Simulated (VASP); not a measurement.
System: zincblende RbBr, space group F-43m, 2 atoms in the primitive cell, relaxed with r2SCAN; cubic a = 7.739 Å. Starting point: PBE, VASP PAW GW set, no spin polarisation, no spin-orbit coupling, 4×4×4 k mesh, 450 eV cutoff, Gaussian smearing of 0.01 eV (VASP). Many-body step: G0W0 with empty bands 345, screening cutoff 120 eV and frequency points 64.

In PBE the smallest gap over these k points is 4.07 eV, with direct gaps of 4.16 eV at Γ, 5.92 eV at X and 6.06 eV at W.

**What does G0W0 give?**

Over the k points that were corrected, the smallest gap goes from 4.07 eV in PBE (X to Γ) to 6.92 eV in G0W0 (X to Γ), a change of +2.85 eV (+70 %). Counted from the valence top, the lowest empty level moves by +2.85 eV at Γ, +2.88 eV at X and +2.92 eV at W; over the 8 points that were corrected the shifts run from +2.85 to +3.04 eV: a spread of 0.19 eV on a mean of 2.91 eV, so one scissor shift describes this level well. The quasiparticle weight (renormalisation factor) lies between 0.79 and 0.88 for the top filled and first empty levels.

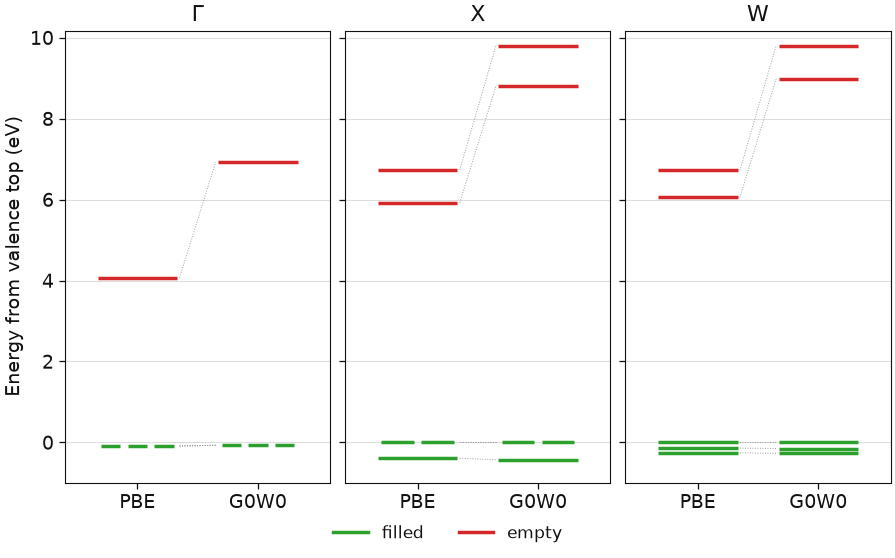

Levels at Γ, X and W in PBE and in G0W0, each set counted from its own valence top.

```csv
k point,PBE direct gap (eV),G0W0 direct gap (eV)
Γ,4.16,7.00
X,5.92,8.80
W,6.06,8.98
```

Spin-orbit coupling is left out, which matters for Br. The usual form of RbBr is rocksalt. Bands, cutoffs and mesh are finite, so these values aren't at the basis limit.

Run time: the VASP run behind this (2 atoms in its input) took 18 min (wall time) on one MPI rank of Intel Xeon 6975P-C. The command was `mpirun -np 1 vasp_std`. The host was shared, so the time is rough.
